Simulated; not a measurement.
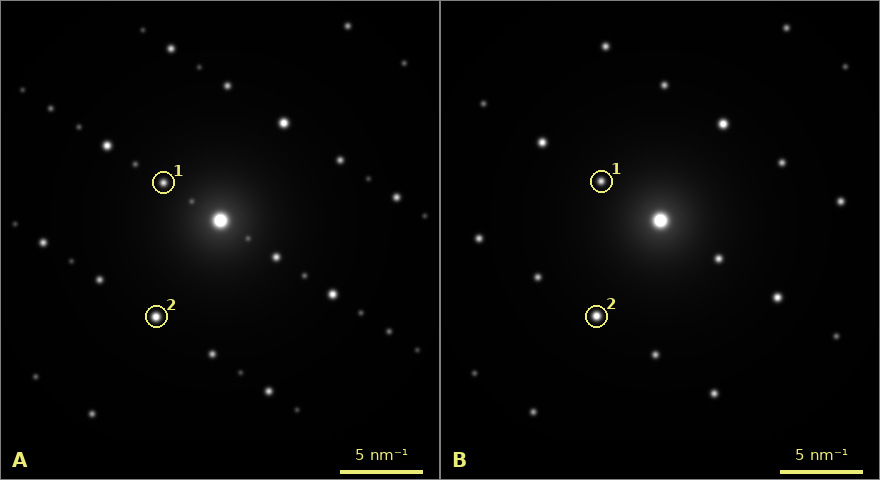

Kinematic electron diffraction patterns (300 kV, B = 0.5 Å², same scale) along [1-10] of the run's own cell, for the start and the end of one relaxation of LiF with the program, DFT PBEsol, scalar-relativistic, plane waves, PAW. k mesh 9×9×3. The start is a generated model structure, and the relaxation ends in the nearest stationary point of its symmetry, not necessarily the ground state. Spot 1 is 0 0 -4 and spot 2 is 1 1 0 in both.

Start structure:

```
CELL_PARAMETERS angstrom
2.83403 0.00000 0.00000
-1.41702 2.45434 0.00000
0.00000 0.00000 9.25589
ATOMIC_POSITIONS crystal
Li 0.00000 0.00000 0.00000
F 0.66667 0.33333 0.12500
Li 0.33333 0.66667 0.25000
F 0.66667 0.33333 0.37500
Li 0.00000 0.00000 0.50000
F 0.33333 0.66667 0.62500
Li 0.66667 0.33333 0.75000
F 0.33333 0.66667 0.87500
```

Which pattern belongs to the start structure, and which to the relaxed one?

Answer. B is the start: its cell gives d(1) = 2.314 Å, d(2) = 1.417 Å and an angle of 90.0°. A is the relaxed structure, with d(1) = 2.413 Å (+4.3 %), d(2) = 1.403 Å (-1.0 %) and 90.0°.

Name reflections whose intensity changes strongly on relaxation.

Answer. 0 0 6, 0 0 10 come into sight.

What did the relaxation do to the structure and the energy?

Answer. The volume changed by +2.2 % to 8.23 Å³ an atom; with the mean shift removed, the atoms moved by up to 0.05 Å relative to the cell; the space group stayed P6_3/mmc (No. 194); the free energy fell by 20 meV an atom. Relaxed cell: a = 2.806 Å, b = 2.806 Å, c = 9.651 Å, α = 90.00°, β = 90.00°, γ = 120.00°.

Cost: the PBEsol cell relaxation behind this (8 atoms in its input) took 16 s on one thread of Intel Xeon Platinum 8375C (Ice Lake), with a peak memory of 0.41 GiB. Launch command: `dft run input.yaml --threads 1 --pin off --max-ram 2560MiB --backend cpu --events-out ev --progress --plain --runs-dir out`. The host was shared, so the time is rough. The program was a development build.
